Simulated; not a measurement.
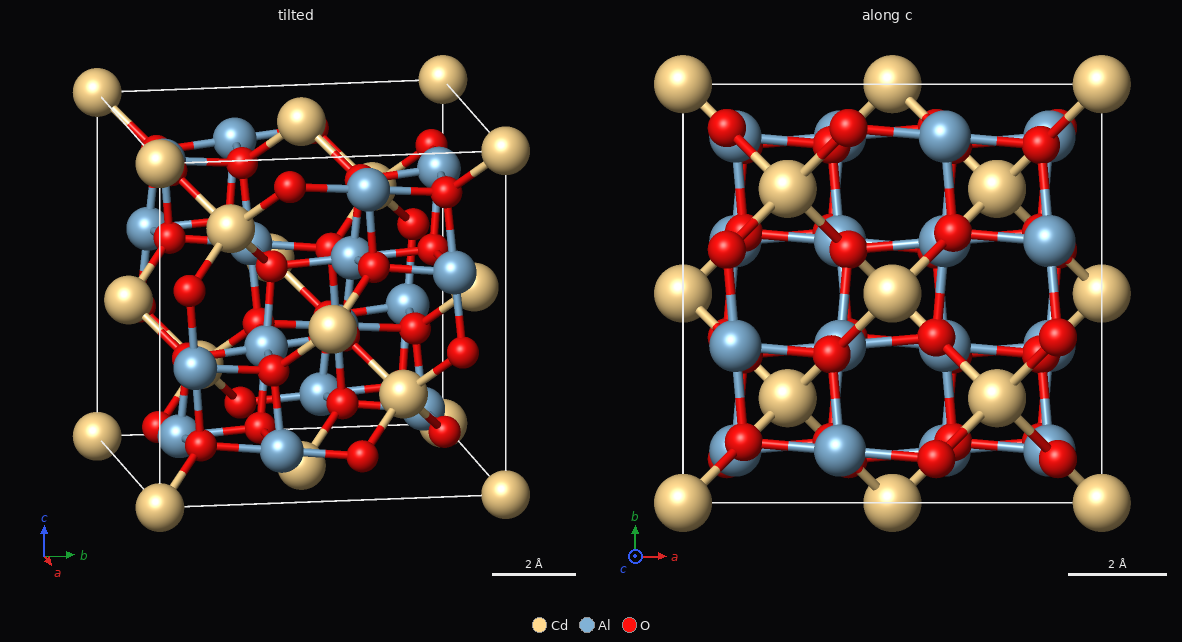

Ball-and-stick drawing of the structure, looking slightly off an axis and along the c axis. The parallelepiped is the conventional unit cell. Cell: a = 8.55 Å, b = 8.55 Å, c = 8.55 Å, α = 90.00°, β = 90.00°, γ = 90.00°.

Starting structure: a generated cell, made by putting these elements into a known structure type (the compound may or may not exist in this form). The atoms were relaxed in a fixed cell with DFT, PAW plane waves, PBE.

**Summary of the structure:**

The stoichiometry is Al₂CdO₄. The symmetry is that of Fd-3m (No. 227), on a face-centred cubic lattice. The structure is of the kind named spinel. Cell content 16 Al, 8 Cd, 32 O; Z = 8. Cd bonds to four O in a tetrahedral arrangement at about 2.2 Å. Each Al has six O in a distorted octahedral arrangement at about 2.0 Å. O is surrounded by three Al and one Cd in a distorted tetrahedral arrangement (about 2.0 Å to Al, 2.2 Å to Cd). The bonds build a three-dimensional framework.

Results below were computed with DFT, PAW plane waves, PBE; the settings were a kinetic-energy cutoff of 420 eV, k-points about 0.25 Å⁻¹ apart, Fermi-Dirac smearing of 0.018 eV, no spin polarisation.

**Classify it as metallic or gapped, with the value.**

A semiconductor at this level, with a gap of 2.53 eV on the k-mesh.

**What does a Bader analysis give?**

Al +2.53 e; Cd +1.19 e; O -1.56 e.

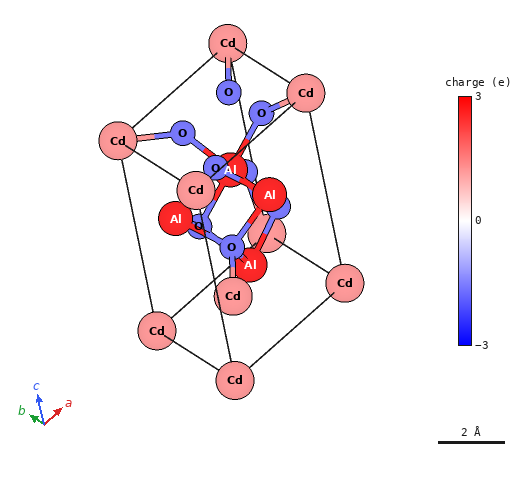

The atoms coloured by those charges. The run's cell of 14 atoms is drawn, so axes and origin can differ from the first picture.

**Can this geometry be taken as optimised?**

No. All forces vanish to within 0.01 eV/Å. The pressure is -5.0 GPa, so the cell would contract.

Time and hardware: the run behind this (14 atoms in its input) took 61 s of wall time on 2 threads of Arm Neoverse V2. Command: `dft run input.yaml --threads 2 --pin off --max-ram 3584MiB --backend cpu --events-out ev --progress --plain --runs-dir out`. The host was shared, and the program was a development build.
